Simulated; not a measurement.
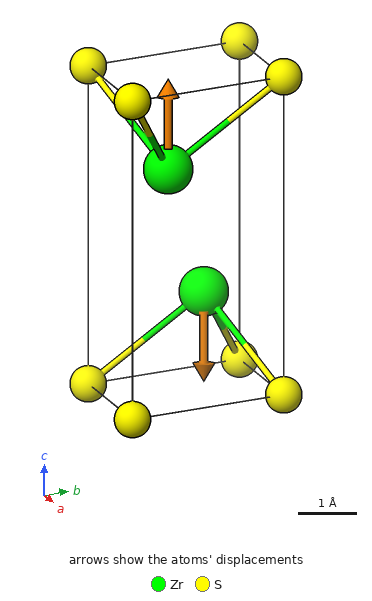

One vibrational mode of solid Zr2S (a generated structure) at the zone centre. The orange arrows give the relative displacements of the atoms. Style: ball-and-stick. Shown: the cell of the calculation, slightly off an axis.

Theory: DFT PBE, scalar-relativistic, plane waves, PAW.

Input file:
```yaml
crystal:
  lattice:
    - [3.5489765039, 0.0, 0.0]
    - [-1.774488252, 3.0735038098, 0.0]
    - [0.0, 0.0, 5.5957028047]
  atoms:
    - { symbol: Zr, position: [0.3333333333, 0.6666666667, 0.2762066437] }
    - { symbol: Zr, position: [0.6666666667, 0.3333333333, 0.7237933563] }
    - { symbol: S, position: [0.0, 0.0, 0.0] }
basis:
  ecutwfc: 420
kpoints:
  mp_grid: { grid: [18, 18, 8] }
hamiltonian:
  xc: pbe
scf:
  occupations: { method: fermi_dirac, width: 0.15 }
output:
  eigenvalues: true
phonons:
  method: dfpt
  eigenvectors: true
  qmesh: [2, 2, 1]
  temperatures: { t_max: 1000, t_step: 100 }
  qpath:
    path:
      - [[0.0, 0.0, 0.0], [0.5, 0.0, 0.0], [0.33333333, 0.33333333, 0.0], [0.0, 0.0, 0.0], [0.0, 0.0, 0.5], [0.5, 0.0, 0.5], [0.33333333, 0.33333333, 0.5], [0.0, 0.0, 0.5]]
      - [[0.5, 0.0, 0.5], [0.5, 0.0, 0.0]]
      - [[0.33333333, 0.33333333, 0.5], [0.33333333, 0.33333333, 0.0]]
    npoints: 8
```

Launched with:
```bash
dft run input.yaml --threads 1 --pin off --max-ram 2560MiB --backend cpu --events-out ev --progress --plain --runs-dir out
```

The frequencies depend somewhat on the k-mesh and the smearing.

> Give the symmetry, activity and frequency of this mode.

This is the A₁g mode at 163 cm⁻¹, optical level 2 of 4, counted from below, Raman-active by symmetry. The S atoms stay at rest; all motion is along c; atoms of one kind move against one another, with no net shift of their sublattice.

Limits of the set-up: without a dispersion correction the spacing of layers or molecules that only dispersion holds together is unreliable.

A run of the PBE phonon calculation behind this took 27 min of wall time on one thread of Arm Neoverse V2, with a peak memory of 1.8 GiB. The host was shared with other jobs. The program was a development build.
